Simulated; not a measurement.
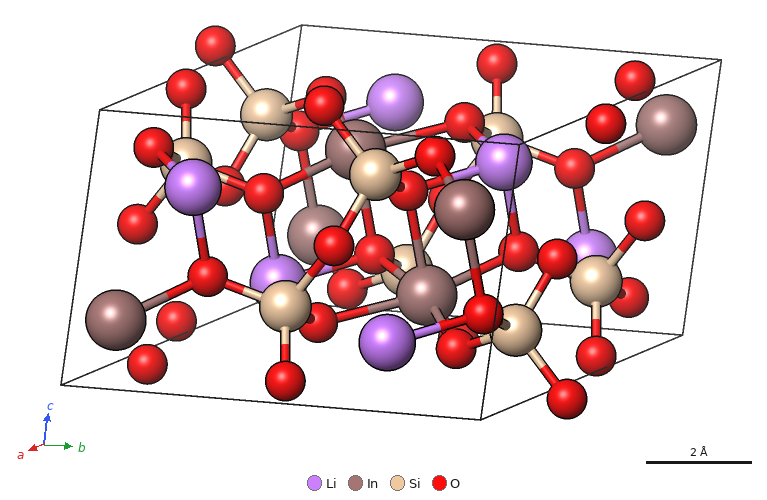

Ball-and-stick drawing of the structure, looking slightly off an axis. Lines trace the edges of the conventional unit cell.

Size of the cell: a = 9.513 Å, b = 8.783 Å, c = 5.363 Å, α = 90.00°, β = 109.92°, γ = 90.00°.

The composition is LiInSi₂O₆.

Question: Which Bravais lattice does it have?

Answer: Base-centred monoclinic.

Question: Give the coordination environment of Si.

Answer: Each Si has four O in a tetrahedral arrangement at about 1.6 Å.

Question: Is the bonded network molecular, chain-like, layered or three-dimensional?

Answer: The bonds build a three-dimensional framework.

The initial geometry was a structure as deposited in the Crystallography Open Database. The cell was then strained or its atoms displaced on purpose. The atoms were relaxed in a fixed cell with the program, DFT, PBE, plane-wave PAW, scalar-relativistic.

At this level of theory the cell isn't at rest (compressed, at 12 GPa), so its distances can differ from those at equilibrium, the more so the softer the solid.

Run time: the run behind this (20 atoms in its input) needed 52 s (wall time) on 4 threads of Intel Xeon Platinum 8259CL (Skylake/Cascade Lake). The host was shared with other jobs. The program was a development build.
